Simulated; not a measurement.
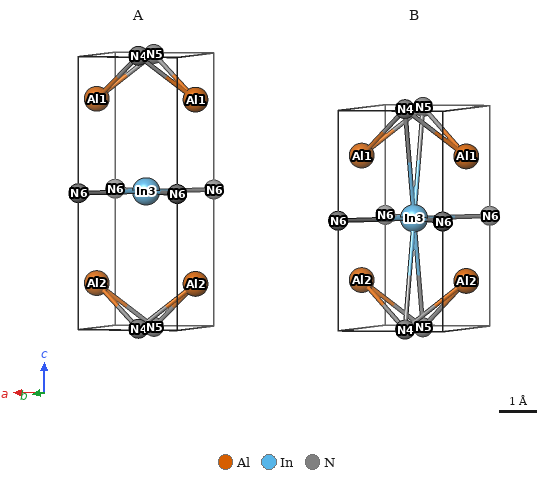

Two geometries of solid Al$_{2}$InN$_{3}$ (a generated structure, set up in Pmmm) (coarse preliminary run), drawn at one scale. One is the start of a relaxation, the other its converged end. Style: ball-and-stick. Shown: the cell of the calculation, from a free direction.

Computed with DFT PBE, scalar-relativistic, plane waves, PAW. Set-up: plane-wave cutoff 420 eV; k-point mesh 6 × 4 × 4; occupations gaussian; smearing width 0.1 eV; collinear spin; cell and atoms relaxed; force threshold 0.04 eV/Å; at most 70 steps.

> Which one is relaxed?

Structure A is the relaxed one. After 10 accepted moves (13 points after the start) the energy has fallen by 989 meV per atom. The largest force component goes from 8.7 to 0.028 eV/Å. Pressure: 12.88 GPa at the start and −0.07 GPa at the end. The SCF was repeated 3 times at an unchanged geometry on a basis and grid sized afresh for the cell, which shifted the energy by 21.4 meV per atom at most. The largest moves relative to the cell, 0.41 Å, are those of Al1 and Al2. Al1 goes along +c. Largest moves by element: Al 0.41 Å, N 0.08 Å. In stays in place. The drawn cell changes as follows: a 2.969 → 2.802 Å (−5.6 %), b 5.129 → 3.999 Å (−22.0 %), c 6.055 → 7.499 Å (+23.8 %); the volume changes by −8.8 %. Among the contacts that change: In3–N4 3.181 → 3.842 Å, Al1–In3 2.265 → 2.893 Å, In3–N6 2.963 → 2.442 Å, Al1–Al2 2.634 → 2.437 Å. Bond angles that change, for instance: Al1–N5–Al2 127.6° → 131.3°, Al1–N5–Al1 84.3° → 86.9°, N4–Al2–N4 84.3° → 86.9°. The space group stays Pmmm (No. 47). The program noted that the starting moments weren't kept. The run may lie on a higher electronic state than the lowest, so the end point isn't shown to be the ground-state structure. Cost: 7.8 min on 1 thread of AMD EPYC (Zen 3) (shared host), peak memory 0.67 GiB.
